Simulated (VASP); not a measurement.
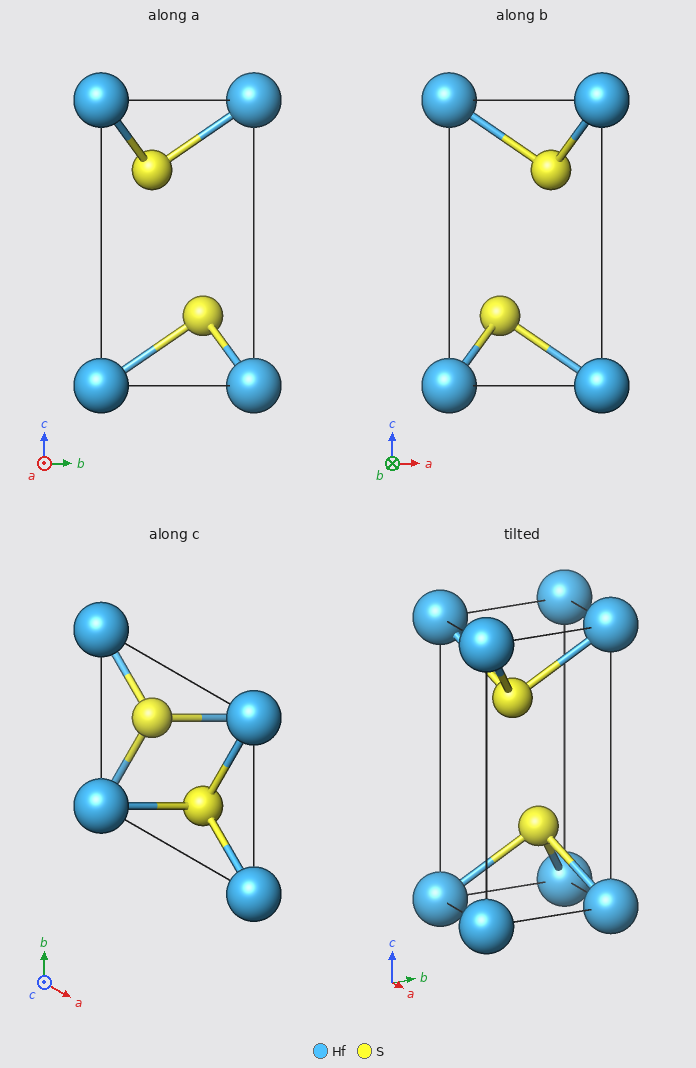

View along the a axis, along the b axis, along the c axis and slightly off an axis, drawn as a ball-and-stick model. Thin lines show the conventional unit cell, with boundary atoms drawn in all their periodic places.

Lattice parameters: a = 3.630 Å, b = 3.630 Å, c = 5.878 Å, α = 90.00°, β = 90.00°, γ = 120.00°.

### From the views, write a table of Wyckoff sites, with free fractional coordinates to two decimals.

Space group P-3m1 (No. 164).
```csv
atom,site,x,y,z
Hf,1a,0.00,0.00,0.00
S,2d,0.3333,0.6667,0.24
```

The structure comes from a structure type filled with these elements by a generator (whether the compound takes this form wasn't checked). Earlier steps of the study may have refined or changed the cell and positions. It went into a calculation with VASP.

Time and hardware: the PBE single point behind this (3 atoms in its input) took 75 s on one MPI rank of Intel Xeon Platinum 8488C. Launch command: `mpirun -np 1 vasp_std`. The host was shared, so the time is rough.
